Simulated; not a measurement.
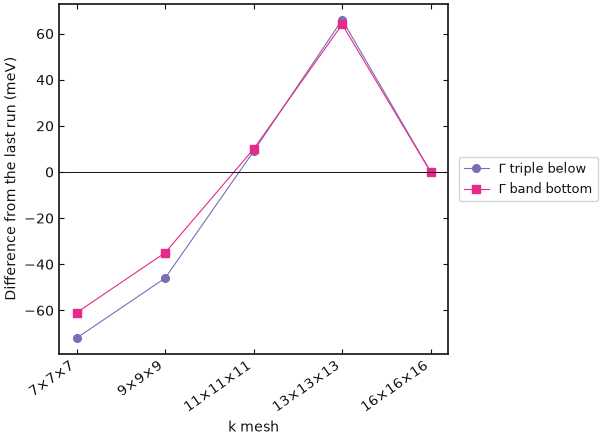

Levels of simple cubic Au, space group Pm-3m (No. 221), 1 atom in the cell (cubic a = 2.748 Å), a metal, as the k mesh is raised at fixed smearing. Each is counted from the Fermi level of its run and named by k point, degeneracy (spin aside) and its side in the last run; the band bottom is the lowest valence level above the core-like shells. Method: r2SCAN, JTH PAW, no spin polarisation, no spin-orbit coupling, 750 eV cutoff, Methfessel-Paxton smearing of 0.05 eV.

> How do these levels converge with the mesh?

They move together: their mean lies up to 66 meV from that of the last run, and each level follows the mean within 5 meV. So it is mostly the Fermi level that moves: it is fixed by counting states on the mesh. The last step, from 13×13×13 to 16×16×16, still moves them by up to 66 meV.

| k mesh | Γ triple below (eV) | Γ band bottom (eV) |
| --- | --- | --- |
| 7×7×7 | −1.767 | −7.986 |
| 9×9×9 | −1.741 | −7.960 |
| 11×11×11 | −1.686 | −7.915 |
| 13×13×13 | −1.629 | −7.861 |
| 16×16×16 | −1.695 | −7.925 |

Spin-orbit coupling is left out, which matters for Au. The PAW data sets were made with another functional. The cell was built by a generator and needn't be a form met in nature.

Cost: 5 timed runs behind this took 1.3 to 6.7 s of wall time each (median 2.6 s), on 2 threads of Arm Neoverse V1. Launch command: `dft run input.yaml --threads 2 --pin off --max-ram 5632MiB --backend cpu --events-out ev --progress --plain --runs-dir out`. The hosts were shared with other jobs. The program was a development build.
